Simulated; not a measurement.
LaBi

```xyz
4
Lattice="5.5712 0.0000 0.0000 -2.7856 4.8248 0.0000 0.0000 0.0000 6.4957" Properties=species:S:1:pos:R:3 pbc="T T T"
La    2.7856    1.6083    4.8718
La    0.0000    3.2166    1.6239
Bi    2.7856    1.6083    1.6239
Bi    0.0000    3.2166    4.8718
```

Space group P6₃/mmc; started from the wurtzite prototype, which need not be the ambient phase.

The calculation used DFT PBEsol, scalar-relativistic, plane waves, PAW.

What can the converged valence pseudo-density and electron localisation function tell about the bonding?

La–Bi (3.22 Å): ρ at the midpoint is about 0.22 e/Å³; the ELF peaks at about 0.50 in the valence shell of Bi, 1.3 Å from its nucleus, and drops to about 0.25 between the two atoms (no shared electron pair shows on this line).

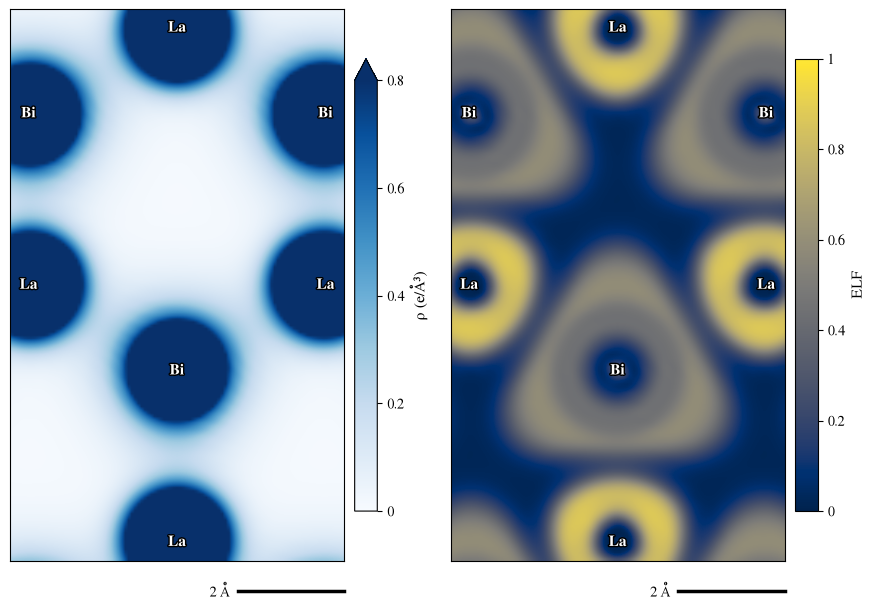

Computed valence pseudo-density and electron localisation function on the (001) plane of the conventional cell, in this order. 

In a PAW calculation such maps are meaningful between the atoms, not at the nuclei.

Run time: the PBEsol single point behind this (4 atoms in its input) took 23 s of wall time on 4 threads (processor not recorded). The command was `dft run input.yaml --threads 4 --pin off --max-ram 4096MiB --backend cpu --events-out ev --progress --plain --runs-dir out`. The program was a development build.
